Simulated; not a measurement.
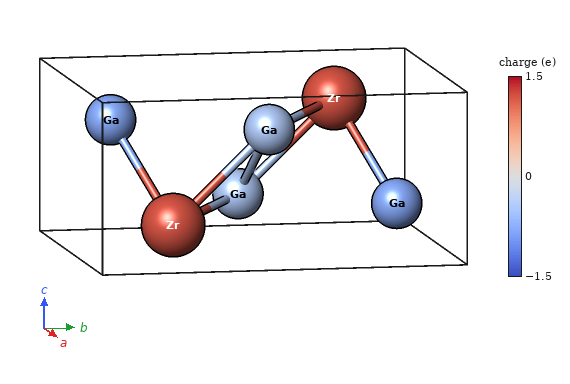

View slightly off an axis, drawn as a ball-and-stick model. One simulation cell is framed, with atoms on its boundary repeated. The atoms of this ZrGa$_{2}$ cell are coloured by their Bader charge.

Method used: DFT, PAW plane waves, PBE. It ran with plane waves up to 420 eV, an 8×8×8 k-point mesh, Fermi-Dirac smearing of 0.1 eV, no spin polarisation. The pressure of the cell is 13 GPa.

> Which way does the charge move?

Most positive: Zr; most negative: Ga. Charges: about Zr +1.2 e; Ga -0.8 to -0.4 e.

Where the cell comes from: a generated cell, made by putting these elements into a known structure type (the compound may or may not exist in this form). No relaxation was applied. It was run through an electronic-structure code as a DFT input.

At this level of theory the cell isn't at rest (compressed, at 13 GPa and force components up to 1.5 eV/Å), so its distances can differ from those at equilibrium, the more so the softer the solid.

The run behind this (6 atoms in its input) took 78 s of wall time on one thread (processor not recorded). The program was a development build.
